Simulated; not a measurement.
Si$_{32}$C$_{32}$H: several calculations on one system

## 1. Relaxation

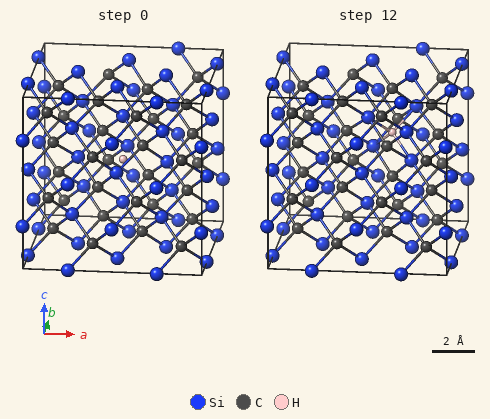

The structure of a defect cell of composition Si32C32H (cell charge −1) before (left) and after (right) a relaxation, at one scale.

Style: ball-and-stick. Shown: the cell of the calculation (origin shifted), from a free direction.

Method: DFT, PBEsol, PAW, plane waves. Set-up: plane-wave cutoff 420 eV; k-point mesh 1 × 1 × 1; mesh shifted by (0.25, 0.25, 0.25); no spin polarisation; atoms relaxed in a fixed cell; force threshold 0.03 eV/Å; at most 80 steps.

Summarise the run.

Answer. After 12 geometry steps the energy has fallen by 3.377 eV per cell of the calculation. The largest force component goes from 1.7 to 0.0088 eV/Å. The H atom moves most: 1.85 Å along [1 1 1]. Largest moves by element: H 1.85 Å, Si 0.10 Å, C 0.08 Å. The lattice vectors keep their values. Among the contacts that change: H–Si 3.762 → 1.818 Å, H–Si 2.221 → 1.826 Å, H–Si 2.189 → 1.825 Å, H–Si 2.149 → 1.826 Å. Bond angles that change, for instance: Si–C–Si 111.3° → 103.7°, Si–C–Si 110.4° → 103.7°, Si–C–Si 109.8° → 103.1°. The run took 5.4 s on 1 × NVIDIA GB200 with 8 threads of Arm Neoverse-V2, peak memory 1.6 GiB.

Limits of the set-up: the cell is charged, on a uniform background, and energies carry no finite-size correction.

## 2. Relaxation

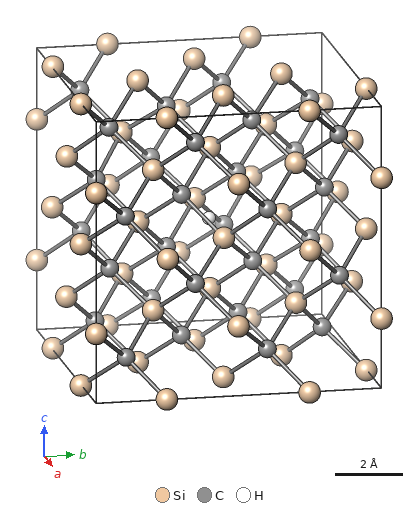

Starting structure of a defect cell of composition Si32C32H. The picture is a ball-and-stick view of the cell of the calculation (origin shifted), seen slightly off an axis.

The calculation used DFT, PBEsol, PAW, plane waves.

(plane-wave cutoff 420 eV; k-point mesh 1 × 1 × 1; mesh shifted by (0.25, 0.25, 0.25); collinear spin; atoms relaxed in a fixed cell; force threshold 0.03 eV/Å; at most 80 steps)

```
Si C H
1.0
     8.71371    0.00000    0.00000
     0.00000    8.71371    0.00000
     0.00000    0.00000    8.71371
Si C H
32 32 1
Direct
  0.00135 0.99887 0.99702
  0.00053 0.99888 0.49675
  0.00082 0.49857 0.00188
  0.00227 0.49702 0.49702
  0.50055 0.00011 0.99628
  0.49837 0.99884 0.49746
  0.50199 0.50054 0.00207
  0.50185 0.50102 0.50093
  0.24746 0.24393 0.00301
  0.24845 0.24621 0.50023
  0.24657 0.75039 0.00145
  0.25164 0.75099 0.50482
  0.75457 0.24949 0.00155
  0.74880 0.25050 0.50112
  0.75137 0.74950 0.99843
  0.74454 0.75199 0.49975
  0.25379 0.00245 0.25007
  0.25238 0.00009 0.75072
  0.25098 0.49799 0.25067
  0.25102 0.49956 0.75449
  0.75173 0.99673 0.24851
  0.74976 0.99732 0.75030
  0.74377 0.49721 0.24938
  0.74962 0.49870 0.74522
  0.00078 0.24634 0.25095
  0.00240 0.24963 0.74959
  0.99909 0.74708 0.24786
  0.00133 0.74969 0.75262
  0.50113 0.24791 0.25217
  0.49542 0.25076 0.74970
  0.50533 0.75077 0.25007
  0.49723 0.75244 0.74905
  0.12264 0.12427 0.12613
  0.12805 0.12795 0.62739
  0.12610 0.62071 0.12651
  0.12643 0.62827 0.62213
  0.62331 0.12215 0.12496
  0.62382 0.12479 0.62436
  0.62427 0.62231 0.12416
  0.62837 0.62488 0.62496
  0.37932 0.37368 0.12387
  0.37681 0.37490 0.62303
  0.37588 0.87810 0.12065
  0.37378 0.88013 0.62347
  0.87269 0.37305 0.12328
  0.87700 0.37233 0.62314
  0.87541 0.87453 0.12475
  0.87550 0.87738 0.62418
  0.37711 0.12432 0.37281
  0.37708 0.12843 0.87499
  0.37596 0.62569 0.37593
  0.37298 0.62206 0.87402
  0.87371 0.13003 0.37327
  0.87647 0.12677 0.87532
  0.87437 0.62490 0.37644
  0.87648 0.62548 0.87410
  0.12568 0.37447 0.37203
  0.12657 0.37118 0.87512
  0.12726 0.87648 0.37776
  0.12455 0.87732 0.86935
  0.62371 0.37549 0.37376
  0.62811 0.37563 0.87428
  0.62519 0.86867 0.37578
  0.62716 0.87614 0.87253
  0.50307 0.49758 0.75084
```

**What does the optimiser find from here?**

The largest move is that of H65, 1.86 Å along [1 1 1]. Largest moves by element: H 1.86 Å, Si 0.08 Å, C 0.07 Å. The cell stays as it was. Some distances before and after: Si15–H65 3.762 → 1.874 Å, Si32–H65 2.221 → 1.895 Å, Si16–C63 1.812 → 1.883 Å, Si7–C39 1.842 → 1.904 Å. Bond angles that change, for instance: C33–Si9–C50 113.3° → 109.6°, Si18–C60–Si28 112.8° → 109.1°, Si2–C53–Si21 106.1° → 109.4°. After 12 geometry steps the energy has fallen by 1.731 eV per cell of the calculation. The largest force component goes from 1.9 to 0.021 eV/Å.

History of the run:

```
step  E − E(0), meV/atom  largest force component, eV/Å
   0                0.00                         1.9274
   1              -10.82                         0.9288
   2              -15.54                         0.3062
   3              -17.24                         0.3459
   4              -19.04                         0.3030
   5              -20.51                         0.2749
   6              -21.95                         0.3070
   7              -23.40                         0.3150
   8              -24.78                         0.2765
   9              -25.95                         0.2048
  10              -26.61                         0.0496
  11              -26.61                         0.0585
  12              -26.63                         0.0207
```

The end point in the same view:

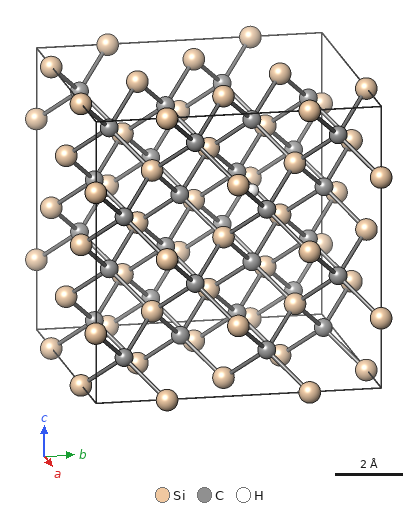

## 3. Defect

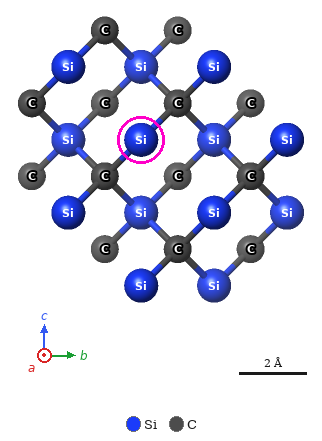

Perfect SiC. A ball-and-stick model of the atoms within 4.6 Å of one point, in a slice 3.4 Å thick across the line of sight, seen along the a axis.

The calculation used DFT, PBEsol, PAW, plane waves. (plane-wave cutoff 420 eV; k-point mesh 1 × 1 × 1; mesh shifted by (0.25, 0.25, 0.25); collinear spin) Fermi-Dirac smearing of 0.01 eV. The axes drawn are those of the host's conventional cell.

An extra hydrogen atom is put between the host's atoms (an interstitial) at the ringed place, in charge state 0. The supercell has 64 sites, and the atoms are relaxed at the host's cell.

**How do the neighbours respond?**

The H atom starts at a place that has, in the undisturbed host, about 4 C at 1.88 to 1.89 Å, 6 Si at 2.17 to 2.18 Å around it and ends with 4 Si at 1.87 to 1.89 Å, 6 C at 2.20 to 2.21 Å. Of the host's atoms, a carbon atom moves furthest from its site, by 0.03 Å. The H atom itself moves about 1.89 Å from where it was put, the exact value depending on how a shift of the host is counted. The cell's net moment is 1.00 μB.

The relaxed defect, seen from the same direction:

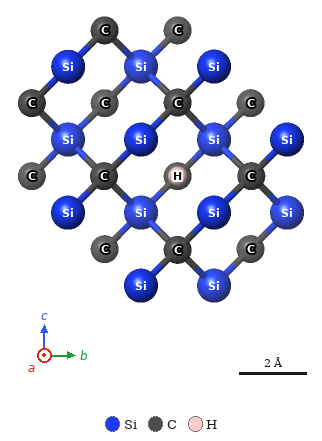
